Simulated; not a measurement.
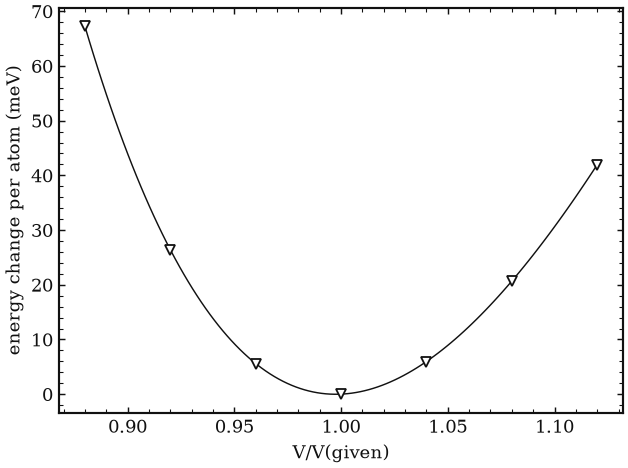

The figure shows the energy change per atom against V/V(given).

How it was computed, with an electronic-structure code: plane-wave DFT, scalar-relativistic PAW made under PBE with cores redone for the functional, no dispersion; the given relaxed cell is scaled uniformly, energy at zero smearing counts from the unscaled cell, pressure at the given Fermi-Dirac smearing is positive in compression. Level: BLYP, no spin polarisation.

### For which of these solids was it computed?
A. Ag, Pm-3m (No. 221), 22.4 Å³/atom
B. Zr, P6_3/mmc (No. 194), 24.2 Å³/atom
C. W, P6_3/mmc (No. 194), 17.1 Å³/atom

A, Ag: energy change per atom from 0.00 meV to 67.25 meV, V0 22.39 Å³/atom, B0 52 GPa. The others give: W, energy change per atom from 0 meV to 241 meV, V0 17.11 Å³/atom, B0 254 GPa; Zr, energy change per atom from 0 meV to 110 meV, V0 24.17 Å³/atom, B0 85.8 GPa.

Cost: 21 timed runs behind this (BLYP equation of state) took 0.74 to 7 s of wall time each (median 1.7 s), on 2 threads of Arm Neoverse V1 (where recorded). Some hosts were shared, and the program was a development build.
